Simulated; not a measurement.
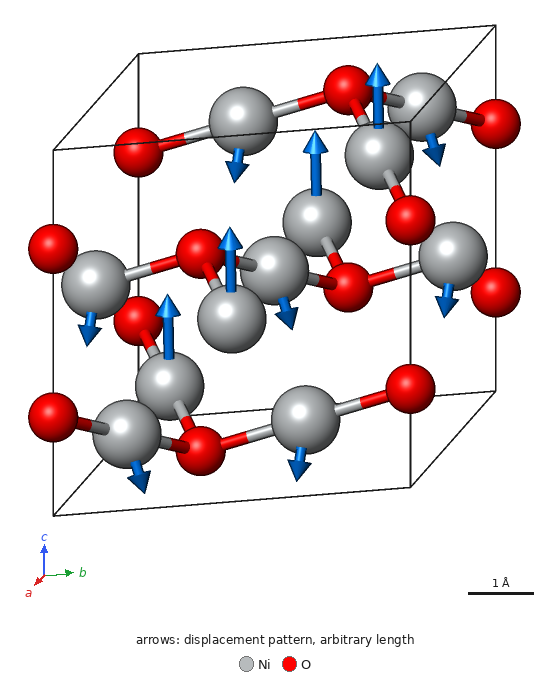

One vibrational mode of solid Ni3O2 (a generated structure) at the zone centre. Displacements are drawn as blue arrows; their common scale and sign are arbitrary. The picture is a ball-and-stick view of the conventional cell (3 times the calculation's cell), seen slightly off an axis. Lengths and directions refer to the drawn axes.

The calculation used DFT PBE, scalar-relativistic, plane waves, PAW. (plane-wave cutoff 420 eV; k-point mesh 12 × 12 × 12; occupations fermi dirac; smearing width 0.15 eV; no spin polarisation)

The frequencies depend somewhat on the k-mesh and the smearing.

Q: Describe the mode and give its frequency.

A: This is the E_u mode (doubly degenerate; one member of the set is drawn) at 161 cm⁻¹, optical level 2 of 8, counted from below, infrared-active by symmetry. It mainly bends the Ni–O bonds; the kinetic energy is shared as Ni 96 %, O 4 %. In this calculation the crystal has no gap, so free carriers would screen its infrared response.

Time and hardware: the PBE phonon run behind this took 6.4 min of wall time on 2 threads of AMD EPYC 9R45 (Zen 5), with a peak memory of 4.8 GiB. The command was `dft run input.yaml --threads 2 --pin off --max-ram 7168MiB --backend cpu --events-out ev --progress --plain --runs-dir out`. The host was shared, and the program was a development build.
